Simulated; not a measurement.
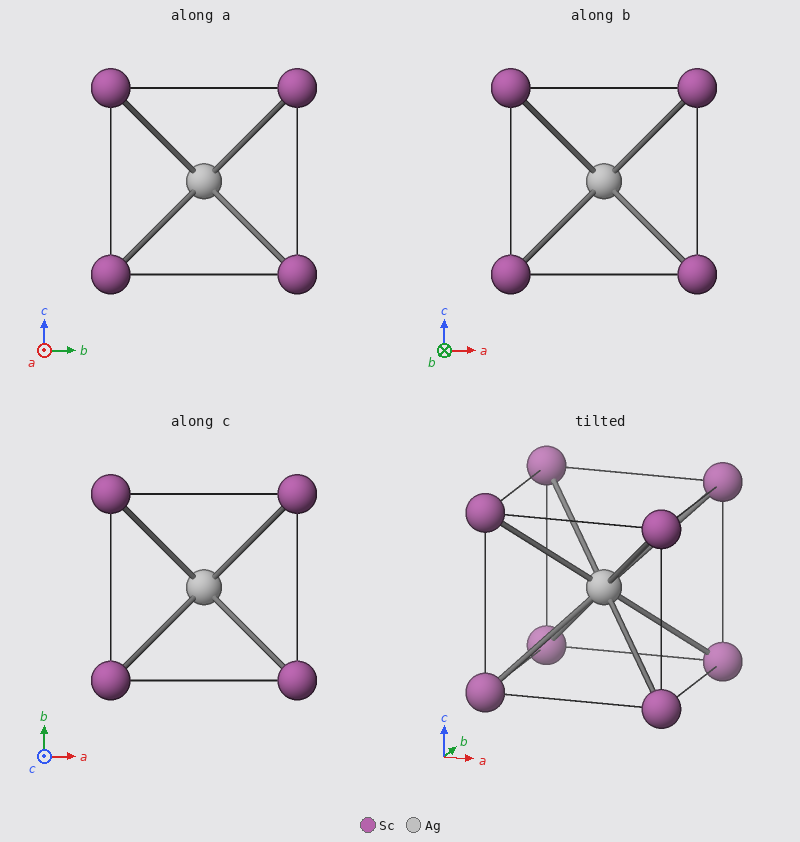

We look at a ball-and-stick model of the crystal along the a axis, along the b axis, along the c axis and slightly off an axis. The conventional unit cell is outlined; an atom on or near a face, edge or corner is repeated at each equivalent position.

Lattice parameters: a = 3.432 Å, b = 3.432 Å, c = 3.432 Å, α = 90.00°, β = 90.00°, γ = 90.00°. Put a along x and b in the xy plane.

**From the views, write a POSCAR file.**

```
Sc Ag
1.0
     3.432    0.000    0.000
     0.000    3.432    0.000
     0.000    0.000    3.432
Sc Ag
1 1
Direct
  0.0000 0.0000 0.0000
  0.5000 0.5000 0.5000
```

Provenance: a structure type known for this compound. The cell was then strained or its atoms displaced on purpose. It was the input of a calculation with the program.

The PBE single point behind this (2 atoms in its input) took 0.67 s (wall time) on 8 threads of Intel Xeon Platinum 8259CL (Skylake/Cascade Lake), with a peak memory of 0.42 GiB. The host was shared, and the program was a development build.
